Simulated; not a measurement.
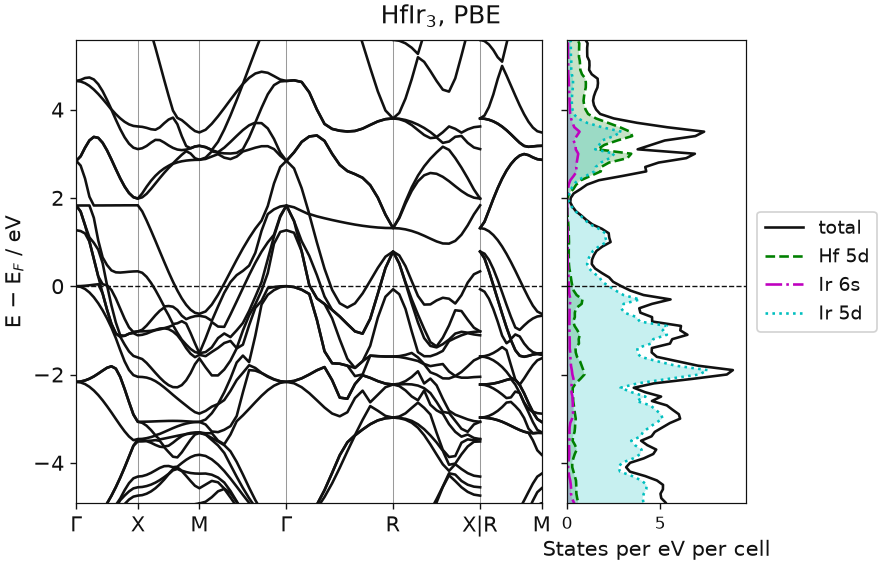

Band structure and density of states of HfIr₃, space group Pm-3m, 4 atoms in the cell, AuCu3 type. Method: DFT PBE, scalar-relativistic, plane waves, PAW, no spin polarisation, 8×8×8 k mesh. Energies are counted from the Fermi level. The partial curves are projected on Löwdin-orthogonalised atomic shells.

A metal: bands cross the Fermi level along this path. Bands cross the Fermi level on every line of the path. The density of states at the Fermi level isn't well fixed here: it changes fast, and within 0.3 eV it runs from 1.9 to 5.6 per eV and cell. By projected weight, the states within 0.3 eV of the Fermi level are Ir 5d (80 %) and Hf 5d (10 %).

Spin-orbit coupling is left out, which matters for Ir and Hf.

Cost: the PBE single point behind this (4 atoms in its input) took 24 s on 2 threads of Arm Neoverse V2, with a peak memory of 0.47 GiB. The host was shared, so the time is rough. The program was a development build.
